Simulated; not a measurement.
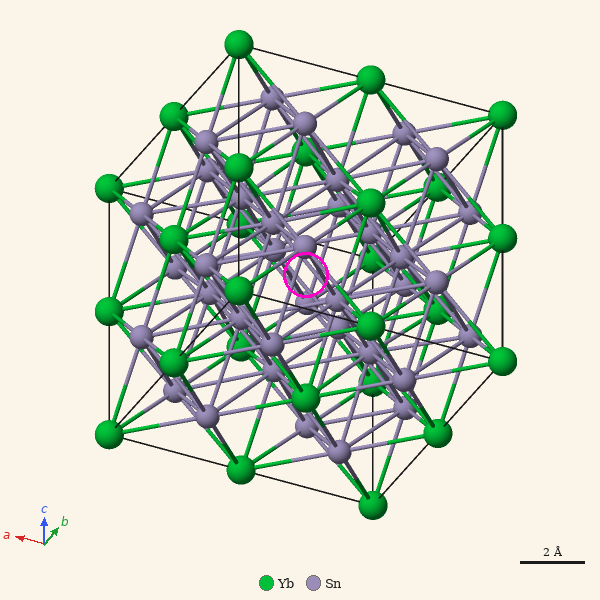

The image is a ball-and-stick drawing of a crystal, viewed from a general direction. The frame is the supercell; atoms at its boundary are shown with their periodic copies. The host is YbSn$_{3}$, in a cell of 32 sites, and the cell is neutral. A ring marks the defect's site.

Q: Describe the defect.

A: An ytterbium vacancy. Around the empty site lie twelve Sn at about 3.2 Å.

The atoms were relaxed in the host's cell with the program, DFT PBEsol, scalar-relativistic, plane waves, PAW.

The PBEsol relaxation behind this (31 atoms in its input) needed 2.6 min of wall time on 8 threads of Arm Neoverse V2, with a peak memory of 4.5 GiB. The machine was shared, so the time is rough. The program was a development build.
